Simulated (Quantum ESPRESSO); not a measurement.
## Geometry relaxation, with input and output: SrTiO3 (part 2 of 3)

Continued. System: SrTiO3 (P4mm, 5 atoms in the cell). Method: Kohn-Sham DFT of a periodic cell, LDA, PseudoDojo 0.4.1 SR LDA standard, no spin polarisation (Quantum ESPRESSO 7.5); cutoff 1142.88 eV, 6×6×6 k-mesh, Gaussian smearing of 0.02 eV. 

Geometry of the input (Å; fractional positions):
```
3.8283  0.0000  0.0000
0.0000  3.8283  0.0000
0.0000  0.0000  3.9152
Sr 0.0000  0.0000  0.0000
Ti 0.5000  0.5000  0.5200
O  0.5000  0.5000  0.9820
O  0.5000  0.0000  0.4880
O  0.0000  0.5000  0.4880
```

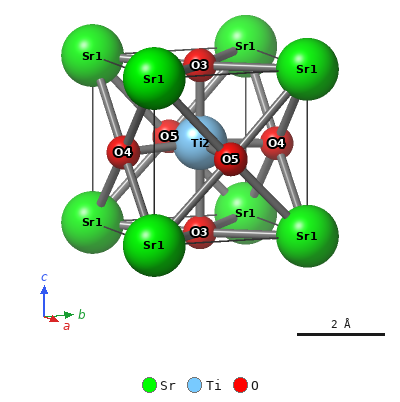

Fig. 1: The structure as given in the input (ball-and-stick view of the cell of the calculation, seen slightly off an axis; atoms are numbered from 1 in the order of the input).

## Output, continued
```
   -45.3671 -22.2202 -22.0274 -22.0262 -21.9825  -6.9549  -5.9749  -5.9605
    -4.1530  -4.1342  -3.8668   6.4882   7.0754   7.1036   7.7644   7.7700
     8.3639   9.1636   9.2332   9.3188  13.0545  13.1656  13.1921  16.0967
    16.3021  16.7391  16.8931  17.7118

          k = 0.1667 0.1667 0.3259 (  5037 PWs)   bands (ev):

   -45.3663 -22.2263 -22.0355 -22.0257 -21.9904  -6.9515  -5.9145  -5.8895
    -4.2348  -3.9766  -3.7443   6.0550   6.6250   6.9671   7.1766   7.3801
     8.2230   9.0217   9.1568   9.2221  13.2206  13.8108  13.8329  16.2992
    17.2823  17.4677  17.7407  18.3840

          k = 0.1667 0.1667-0.4889 (  5046 PWs)   bands (ev):

   -45.3659 -22.2333 -22.0255 -22.0248 -22.0049  -6.9914  -5.8431  -5.8270
    -4.2798  -3.8917  -3.7023   5.7923   6.3435   6.8561   6.9443   7.2991
     8.3063   8.8890   9.1060   9.1464  13.2652  14.1918  14.2008  16.2885
    17.7520  17.9451  18.1560  19.1191

          k = 0.1667 0.3333 0.0000 (  5038 PWs)   bands (ev):

   -45.3664 -22.2394 -22.0350 -22.0052 -21.9929  -7.0592  -5.9264  -5.8075
    -4.1975  -4.0512  -3.7169   6.0785   6.7414   7.1534   7.2264   7.7325
     8.2006   8.7654   9.1638   9.3130  12.8882  13.8101  13.8849  15.4198
    17.2665  17.3861  17.5339  18.6416

          k = 0.1667 0.3333 0.1630 (  5036 PWs)   bands (ev):

   -45.3660 -22.2256 -22.0404 -22.0242 -21.9943  -6.9309  -5.9014  -5.8626
    -4.2314  -4.0016  -3.7313   6.0064   6.5815   7.0036   7.1518   7.2856
     8.1536   9.0273   9.1105   9.2021  13.2196  13.8915  13.9276  16.1278
    17.3832  17.5947  17.7308  18.4015

          k = 0.1667 0.3333 0.3259 (  5043 PWs)   bands (ev):

   -45.3652 -22.1965 -22.0674 -22.0305 -22.0134  -6.6761  -6.0122  -5.7906
    -4.2527  -3.9614  -3.7491   5.8123   6.2026   6.5217   6.8362   7.0748
     7.7984   9.0011   9.1256   9.6679  13.8859  14.0121  14.2253  16.7862
    17.9792  18.0245  18.2940  18.6086

          k = 0.1667 0.3333-0.4889 (  5044 PWs)   bands (ev):

   -45.3648 -22.1827 -22.0725 -22.0412 -22.0230  -6.5727  -5.9886  -5.8023
    -4.2843  -3.8687  -3.8056   5.7480   5.7924   6.3161   6.7728   6.9793
     7.8107   9.0073   9.0849   9.8279  14.0302  14.2668  14.4751  16.8555
    18.2277  18.4373  18.5372  18.9181

          k = 0.1667-0.5000 0.0000 (  5020 PWs)   bands (ev):

   -45.3658 -22.2531 -22.0253 -22.0040 -22.0036  -7.1309  -5.8467  -5.7167
    -4.1927  -4.0230  -3.6114   5.6850   6.4547   7.0706   7.1824   7.4854
     8.0391   8.6857   9.0547   9.2352  12.9297  14.2904  14.3167  15.4190
    17.6718  17.8871  18.1906  18.7336

          k = 0.1667-0.5000 0.1630 (  5030 PWs)   bands (ev):

   -45.3654 -22.2343 -22.0249 -22.0217 -22.0174  -6.9751  -5.8074  -5.7836
    -4.2831  -3.9093  -3.6944   5.6732   6.3245   6.8847   6.8877   7.1989
     8.2369   8.8809   9.0411   9.0987  13.2672  14.3331  14.3478  16.1100
    17.7979  18.0939  18.1996  18.9651

          k = 0.1667-0.5000 0.3259 (  5044 PWs)   bands (ev):

   -45.3647 -22.1856 -22.0589 -22.0553 -22.0227  -6.5867  -5.9271  -5.8185
    -4.2848  -3.8514  -3.8230   5.6389   5.8111   6.3369   6.8021   6.9172
     7.8168   9.0111   9.0590   9.7852  13.9431  14.4024  14.5439  16.8158
    18.2430  18.4503  18.4924  18.7570

          k = 0.1667-0.5000-0.4889 (  5056 PWs)   bands (ev):

   -45.3643 -22.1397 -22.0958 -22.0771 -22.0219  -6.2380  -6.0010  -5.9951
    -4.2399  -3.8662  -3.8566   5.5657   5.5913   5.9554   6.8069   6.8234
     7.7535   9.0558   9.1070  10.0593  14.2968  14.4327  14.7211  16.8944
    18.0055  18.8171  18.8213  19.0613

          k = 0.3333 0.3333 0.0000 (  5043 PWs)   bands (ev):

   -45.3653 -22.2079 -22.0737 -22.0188 -22.0024  -6.7793  -6.0725  -5.7695
    -4.1646  -3.8784  -3.7650   5.7505   6.2050   6.2890   7.1162   7.4100
     8.2402   8.6716   8.8440   9.7598  13.7469  13.9064  14.2663  15.6813
    17.9250  18.2881  18.6733  18.7134

          k = 0.3333 0.3333 0.1630 (  5031 PWs)   bands (ev):

   -45.3649 -22.1952 -22.0727 -22.0333 -22.0132  -6.6405  -5.9889  -5.7581
    -4.2511  -4.0014  -3.7670   5.7787   6.2801   6.2871   6.8333   7.0809
     7.7773   8.9608   9.0983   9.7605  13.9223  14.0227  14.3197  16.5043
    18.0264  18.2540  18.4799  18.4881

          k = 0.3333 0.3333 0.3259 (  5030 PWs)   bands (ev):

   -45.3641 -22.1666 -22.0707 -22.0631 -22.0371  -6.3416  -5.7837  -5.7798
    -4.2846  -4.2687  -3.8814   5.8199   6.2727   6.2974   6.5147   6.7124
     6.7137   9.4792   9.5671   9.8274  14.3293  14.3603  14.4368  17.6875
    17.9829  18.0447  18.4189  18.4671

          k = 0.3333 0.3333-0.4889 (  5032 PWs)   bands (ev):

   -45.3637 -22.1504 -22.0704 -22.0697 -22.0583  -6.1691  -5.8247  -5.6467
    -4.4601  -4.1722  -4.0197   5.7647   6.0018   6.2544   6.3644   6.5967
     6.6567   9.6565   9.6886   9.9264  14.4810  14.5945  14.6087  17.7268
    17.7836  18.2417  18.4408  18.7408

          k = 0.3333-0.5000 0.0000 (  5046 PWs)   bands (ev):

   -45.3647 -22.1957 -22.0728 -22.0474 -22.0016  -6.6885  -5.9814  -5.8566
    -4.1516  -3.8337  -3.7348   5.5608   5.6444   6.2123   7.1149   7.2076
     8.4193   8.4853   8.7536   9.9050  13.8387  14.3065  14.5652  15.7054
    18.4172  18.5594  18.7485  19.3662

          k = 0.3333-0.5000 0.1630 (  5016 PWs)   bands (ev):

   -45.3644 -22.1834 -22.0718 -22.0540 -22.0199  -6.5362  -5.9227  -5.7666
    -4.2953  -3.8749  -3.8687   5.6457   5.7317   6.2172   6.8232   6.9087
     7.8003   8.9887   9.0176   9.9130  14.0099  14.4023  14.6158  16.5181
    18.4262  18.4904  18.6994  18.8492

          k = 0.3333-0.5000 0.3259 (  5012 PWs)   bands (ev):

   -45.3636 -22.1527 -22.0732 -22.0699 -22.0562  -6.1671  -5.7999  -5.6210
    -4.4727  -4.1413  -4.0675   5.6346   6.0472   6.2127   6.4087   6.4411
     6.8109   9.5537   9.7277   9.9591  14.4103  14.6602  14.7242  17.5619
    17.9747  18.0347  18.4233  18.9004

          k = 0.3333-0.5000-0.4889 (  5008 PWs)   bands (ev):

   -45.3632 -22.1269 -22.0932 -22.0746 -22.0685  -5.8537  -5.7387  -5.6713
    -4.4834  -4.2685  -4.2392   5.5663   5.9637   6.1250   6.2560   6.3936
     6.6253   9.8015   9.8991  10.1068  14.6607  14.7772  14.8520  17.2944
    17.8105  17.8992  18.5857  19.0934

          k =-0.5000-0.5000 0.0000 (  5044 PWs)   bands (ev):

   -45.3642 -22.1399 -22.0962 -22.0962 -22.0006  -6.2531  -6.0982  -6.0982
    -4.1284  -3.7548  -3.7548   5.2367   5.5160   5.8221   7.0731   7.0731
     8.4753   8.6109   8.6109  10.1642  14.3124  14.3124  14.7884  15.7268
    18.3254  18.7069  19.2260  19.8811

          k =-0.5000-0.5000 0.1630 (  5020 PWs)   bands (ev):

   -45.3638 -22.1351 -22.0951 -22.0951 -22.0188  -6.0861  -5.9982  -5.9982
    -4.2376  -3.9150  -3.9150   5.4873   5.5252   5.8261   6.8245   6.8245
     7.7152   9.0572   9.0572  10.1842  14.4316  14.4316  14.8445  16.5186
    18.1763  18.9201  19.0269  19.2246

          k =-0.5000-0.5000 0.3259 (  5028 PWs)   bands (ev):

   -45.3631 -22.1253 -22.0930 -22.0930 -22.0551  -5.7402  -5.7402  -5.7292
    -4.4446  -4.2904  -4.2904   5.5177   5.8343   5.9895   6.4836   6.5107
     6.5107   9.7891   9.7891  10.2248  14.7219  14.7219  14.9585  17.2990
    17.8032  17.8032  18.4768  19.2219

          k =-0.5000-0.5000-0.4889 (  4968 PWs)   bands (ev):

   -45.3627 -22.1204 -22.0920 -22.0920 -22.0730  -5.5473  -5.5473  -5.5371
    -4.5430  -4.5405  -4.5405   5.4467   5.8384   6.0057   6.2423   6.3946
     6.3946  10.1291  10.1291  10.2455  14.9154  14.9154  15.0167  17.2443
    17.2443  17.2562  19.0132  19.2206

     the Fermi energy is    11.9709 ev

!    total energy              =    -287.02166402 Ry
     estimated scf accuracy    <          2.2E-12 Ry
     smearing contrib. (-TS)   =      -0.00000000 Ry
     internal energy E=F+TS    =    -287.02166402 Ry

     The total energy is F=E-TS. E is the sum of the following terms:
     one-electron contribution =     -72.13027342 Ry
     hartree contribution      =      59.11189603 Ry
     xc contribution           =     -58.98922872 Ry
     ewald contribution        =    -215.01405792 Ry

     convergence has been achieved in   8 iterations

     Forces acting on atoms (cartesian axes, Ry/au):

     atom    1 type  1   force =     0.00000000    0.00000000    0.00011433
     atom    2 type  2   force =     0.00000000    0.00000000   -0.00023874
     atom    3 type  3   force =     0.00000000    0.00000000    0.00112992
     atom    4 type  3   force =     0.00000000    0.00000000   -0.00050275
     atom    5 type  3   force =     0.00000000    0.00000000   -0.00050275

     Total force =     0.001361     Total SCF correction =     0.000001
     Energy error            =      7.3E-06 Ry
     Gradient error          =      1.1E-03 Ry/Bohr

     number of scf cycles    =  11
     number of bfgs steps    =  10

     energy             old  =    -287.0216567397 Ry
     energy             new  =    -287.0216640243 Ry

     CASE: energy            _new < energy            _old

     new trust radius        =       0.0034728095 bohr
     new conv_thr            =            1.0E-11 Ry

ATOMIC_POSITIONS (crystal)
Sr               0.0000000000        0.0000000000        0.0105245978
Ti               0.5000000000        0.5000000000        0.5120722343
O                0.5000000000        0.5000000000        0.9871972760
O                0.5000000000        0.0000000000        0.4841029459
O                0.0000000000        0.5000000000        0.4841029459

     NEW-OLD atomic charge density approx. for the potential

     Self-consistent Calculation

     iteration #  1     ecut=    84.00 Ry     beta= 0.50
     Davidson diagonalization with overlap
     ethr =  1.00E-06,  avg # of iterations =  3.0

     Threshold (ethr) on eigenvalues was too large:
     Diagonalizing with lowered threshold

     Davidson diagonalization with overlap
     ethr =  7.21E-09,  avg # of iterations =  3.3

     total energy              =    -287.02166590 Ry
     estimated scf accuracy    <       0.00000357 Ry

     iteration #  2     ecut=    84.00 Ry     beta= 0.50
     Davidson diagonalization with overlap
     ethr =  8.92E-09,  avg # of iterations =  2.0

     total energy              =    -287.02166647 Ry
     estimated scf accuracy    <       0.00000021 Ry

     iteration #  3     ecut=    84.00 Ry     beta= 0.50
     Davidson diagonalization with overlap
     ethr =  5.36E-10,  avg # of iterations =  2.0

     total energy              =    -287.02166649 Ry
     estimated scf accuracy    <       0.00000013 Ry

     iteration #  4     ecut=    84.00 Ry     beta= 0.50
     Davidson diagonalization with overlap
     ethr =  3.15E-10,  avg # of iterations =  1.9

     total energy              =    -287.02166652 Ry
     estimated scf accuracy    <       0.00000002 Ry

     iteration #  5     ecut=    84.00 Ry     beta= 0.50
     Davidson diagonalization with overlap
     ethr =  3.97E-11,  avg # of iterations =  1.1

     total energy              =    -287.02166652 Ry
     estimated scf accuracy    <          4.8E-10 Ry

     iteration #  6     ecut=    84.00 Ry     beta= 0.50
     Davidson diagonalization with overlap
     ethr =  1.21E-12,  avg # of iterations =  2.1

     total energy              =    -287.02166652 Ry
     estimated scf accuracy    <          1.1E-10 Ry

     iteration #  7     ecut=    84.00 Ry     beta= 0.50
     Davidson diagonalization with overlap
     ethr =  2.74E-13,  avg # of iterations =  2.0

     total energy              =    -287.02166652 Ry
     estimated scf accuracy    <          1.5E-11 Ry

     iteration #  8     ecut=    84.00 Ry     beta= 0.50
     Davidson diagonalization with overlap
     ethr =  1.00E-13,  avg # of iterations =  1.3

     End of self-consistent calculation

          k = 0.0000 0.0000 0.0000 (  5009 PWs)   bands (ev):

   -45.3689 -22.1973 -22.0091 -22.0057 -22.0057  -7.0240  -5.9804  -5.9402
    -4.2408  -4.2315  -4.2315   7.2689   7.3716   7.3716   8.8685   8.8724
     8.8724   9.7346   9.7448   9.7448  12.1435  12.3496  12.3496  14.9549
    15.0539  15.4513  15.6668  16.5187

          k = 0.0000 0.0000 0.1630 (  5045 PWs)   bands (ev):

   -45.3685 -22.2176 -22.0049 -22.0049 -22.0003  -7.0731  -5.9699  -5.9225
    -4.2192  -4.2192  -4.0327   6.9237   7.3340   7.3340   8.5458   8.5458
     8.6348   9.0163   9.6753   9.6753  12.1857  12.8604  12.8604  15.0778
    15.6723  15.9134  16.1117  17.1518

          k = 0.0000 0.0000 0.3259 (  5050 PWs)   bands (ev):

   -45.3677 -22.2563 -22.0032 -22.0032 -21.9841  -7.2402  -5.9486  -5.7240
    -4.1946  -4.1946  -3.6910   6.1996   7.2608   7.2608   8.0093   8.0327
     8.0327   8.2277   9.5648   9.5648  12.2736  13.7505  13.7505  15.0903
    16.7458  16.8750  17.1078  18.7800

          k = 0.0000 0.0000-0.4889 (  5054 PWs)   bands (ev):

   -45.3673 -22.2751 -22.0024 -22.0024 -21.9764  -7.3362  -5.9379  -5.5766
    -4.1822  -4.1822  -3.5447   5.8180   7.2273   7.2273   7.6298   7.8150
     7.8150   8.0465   9.5176   9.5176  12.3193  14.1673  14.1673  15.0936
    17.2321  17.3773  17.6521  18.3842

          k = 0.0000 0.1667 0.0000 (  5039 PWs)   bands (ev):

   -45.3683 -22.2154 -22.0091 -22.0046 -22.0017  -7.0468  -5.9680  -5.9369
    -4.2274  -4.2159  -4.0150   6.9710   7.2398   7.3446   8.4197   8.5487
     8.6800   9.0778   9.5347   9.6411  12.3866  12.7827  12.8094  14.9974
    15.7489  15.9729  16.1523  17.1863

          k = 0.0000 0.1667 0.1630 (  5041 PWs)   bands (ev):

   -45.3679 -22.2217 -22.0278 -22.0038 -21.9881  -7.0313  -6.0129  -5.9109
    -4.2028  -4.0961  -3.9690   6.7196   7.0901   7.3085   7.8582   8.2978
     8.8421   8.9128   9.3190   9.4015  12.7618  12.9296  13.0867  15.4301
    16.1350  16.3477  16.5693  17.5653

          k = 0.0000 0.1667 0.3259 (  5056 PWs)   bands (ev):

   -45.3672 -22.2406 -22.0325 -22.0022 -21.9869  -7.0985  -5.9640  -5.8216
    -4.1764  -4.0392  -3.7310   6.1314   6.7454   7.2374   7.2572   7.8553
     8.2332   8.9402   9.1737   9.2325  12.8568  13.7636  13.7718  15.5847
    17.1328  17.1875  17.5523  18.6227

          k = 0.0000 0.1667-0.4889 (  5052 PWs)   bands (ev):

   -45.3668 -22.2527 -22.0265 -22.0014 -21.9918  -7.1644  -5.9043  -5.7527
    -4.1630  -4.0258  -3.6137   5.7973   6.4886   7.1077   7.2055   7.6552
     8.0412   8.9735   9.0379   9.1701  12.8912  14.1561  14.1702  15.6029
    17.5910  17.6674  18.1158  18.7802

          k = 0.0000 0.3333 0.0000 (  5031 PWs)   bands (ev):

   -45.3672 -22.2544 -22.0064 -22.0025 -21.9935  -7.2064  -5.9097  -5.7391
    -4.1980  -4.1844  -3.6685   6.1367   7.1992   7.3046   7.7842   7.9666
     8.1439   8.2235   9.3227   9.4469  12.4783  13.7962  13.8036  15.0072
    16.7850  17.0511  17.1781  18.4422

          k = 0.0000 0.3333 0.1630 (  5034 PWs)   bands (ev):

   -45.3668 -22.2399 -22.0345 -22.0017 -21.9926  -7.0814  -5.9516  -5.8080
    -4.1695  -4.0539  -3.7056   6.0743   6.7209   7.2020   7.2693   7.8071
     8.2523   8.8628   9.1063   9.1191  12.9430  13.8184  13.8501  15.5161
    17.1276  17.2923  17.6003  18.6098

          k = 0.0000 0.3333 0.3259 (  5043 PWs)   bands (ev):

   -45.3661 -22.2096 -22.0687 -22.0138 -22.0002  -6.8376  -6.1055  -5.8152
    -4.1393  -3.8307  -3.7476   5.7841   6.1464   6.4846   7.1924   7.4983
     8.3223   8.6309   8.8125   9.6569  13.7498  13.8706  14.1586  15.9286
    17.7985  18.0383  18.4993  18.8302

          k = 0.0000 0.3333-0.4889 (  5030 PWs)   bands (ev):

   -45.3657 -22.1953 -22.0740 -22.0352 -21.9994  -6.7463  -6.0689  -5.8903
    -4.1241  -3.7822  -3.7043   5.5903   5.7758   6.2954   7.1543   7.3464
     8.3834   8.5916   8.7069   9.8142  13.8507  14.1786  14.4103  16.0081
    18.2394  18.4116  18.5239  19.5015

          k = 0.0000-0.5000 0.0000 (  5034 PWs)   bands (ev):

   -45.3667 -22.2747 -22.0049 -22.0015 -21.9884  -7.3086  -5.8947  -5.5615
    -4.1817  -4.1685  -3.5234   5.6997   7.2056   7.3098   7.4973   7.6882
     7.7704   8.0175   9.2498   9.3821  12.5273  14.2653  14.2945  14.9991
    17.2030  17.6277  17.7655  18.3380

          k = 0.0000-0.5000 0.1630 (  5044 PWs)   bands (ev):

   -45.3663 -22.2535 -22.0235 -22.0044 -22.0007  -7.1523  -5.8746  -5.7253
    -4.1526  -4.0379  -3.5856   5.6825   6.4777   7.0268   7.2784   7.5503
     8.0526   8.8891   8.9443   9.0096  12.9815  14.2731  14.3057  15.5208
    17.5200  17.8422  18.2204  18.7159

          k = 0.0000-0.5000 0.3259 (  5016 PWs)   bands (ev):

   -45.3655 -22.1983 -22.0604 -22.0492 -21.9992  -6.7619  -5.9904  -5.9301
    -4.1206  -3.8095  -3.6682   5.6311   5.6342   6.3253   7.2011   7.2891
     8.3940   8.5604   8.6664   9.7713  13.7959  14.2878  14.4825  15.9909
    18.3003  18.3201  18.5545  19.4350

          k = 0.0000-0.5000-0.4889 (  5032 PWs)   bands (ev):

   -45.3651 -22.1450 -22.0972 -22.0787 -21.9984  -6.4196  -6.1208  -6.1045
    -4.1044  -3.7121  -3.6796   5.3233   5.5511   5.9493   7.1549   7.1649
     8.5391   8.5578   8.5645  10.0363  14.1836  14.2948  14.6535  16.0879
    18.1854  18.5461  18.9381  19.9921

          k = 0.1667 0.1667 0.0000 (  5025 PWs)   bands (ev):

   -45.3678 -22.2198 -22.0285 -22.0075 -21.9890  -7.0059  -6.0149  -5.9076
    -4.2155  -4.1143  -3.9424   6.7355   7.1349   7.2116   7.8760   8.2096
     8.6574   8.9174   9.3826   9.5100  12.7435  12.9193  13.1078  15.3128
    16.2645  16.4450  16.5378  17.5853

          k = 0.1667 0.1667 0.1630 (  5039 PWs)   bands (ev):

   -45.3674 -22.2193 -22.0276 -22.0264 -21.9825  -6.9558  -5.9754  -5.9608
    -4.1517  -4.1328  -3.8655   6.4875   7.0739   7.1007   7.7642   7.7716
     8.3642   9.1617   9.2329   9.3190  13.0544  13.1658  13.1927  16.0973
    16.3028  16.7405  16.8924  17.7109

          k = 0.1667 0.1667 0.3259 (  5037 PWs)   bands (ev):

   -45.3666 -22.2256 -22.0357 -22.0259 -21.9903  -6.9522  -5.9146  -5.8901
    -4.2334  -3.9759  -3.7429   6.0540   6.6222   6.9626   7.1784   7.3836
     8.2239   9.0213   9.1563   9.2212  13.2199  13.8107  13.8337  16.2993
    17.2817  17.4695  17.7407  18.3845
```

Run time: the LDA relaxation behind this (5 atoms in its input) needed 27 min on one thread of AMD EPYC 7571. Launch command: `OMP_NUM_THREADS=1 pw.x -in pw.in > pw.out`. The host was shared with other jobs, which can slow a run.
